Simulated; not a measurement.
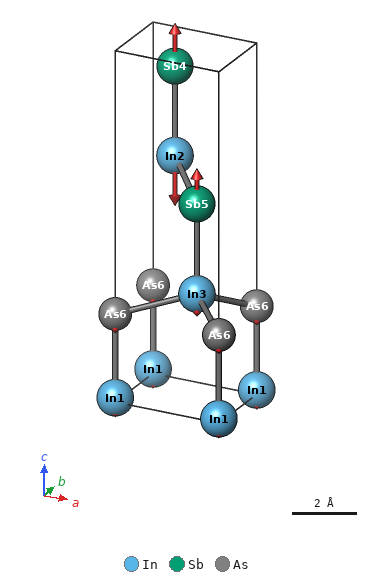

Lattice vibrations of solid In3Sb2As (a generated structure), at the zone centre. The optical levels lie at 31 (×2), 36 (×2), 97, 103, 157, 165, 167 (×2), 169 (×2), 174 (×2), 192 cm⁻¹. One mode is drawn. The red arrows give the relative displacements of the atoms. The picture is a ball-and-stick view of the cell of the calculation, seen slightly off an axis.

Method: DFT PBE, scalar-relativistic, plane waves, PAW. (plane-wave cutoff 420 eV; k-point mesh 12 × 12 × 4; occupations fermi dirac; smearing width 0.15 eV; no spin polarisation)

The frequencies depend somewhat on the k-mesh and the smearing.

Q: Which of these frequencies is the drawn mode's?

A: The level at 165 cm⁻¹. This is the A₁ mode, optical level 6 of 10, counted from below, infrared- and Raman-active by symmetry. The In (1b) and In (1c) and As and In (1a) sublattices move against the Sb (1b) and Sb (1c) sublattices, along c; it stretches the In–Sb bonds (2.86 Å); the kinetic energy is shared as In 50 %, Sb 49 %, As 1 %. In this calculation the crystal has no gap, so free carriers would screen its infrared response.

The PBE phonon run behind this took 19 min (wall time) on 4 threads of Intel Xeon Platinum 8375C (Ice Lake), with a peak memory of 4.6 GiB. The command was `dft run input.yaml --threads 4 --pin off --max-ram 8192MiB --backend cpu --events-out ev --progress --plain --runs-dir out`. The host was shared, and the program was a development build.
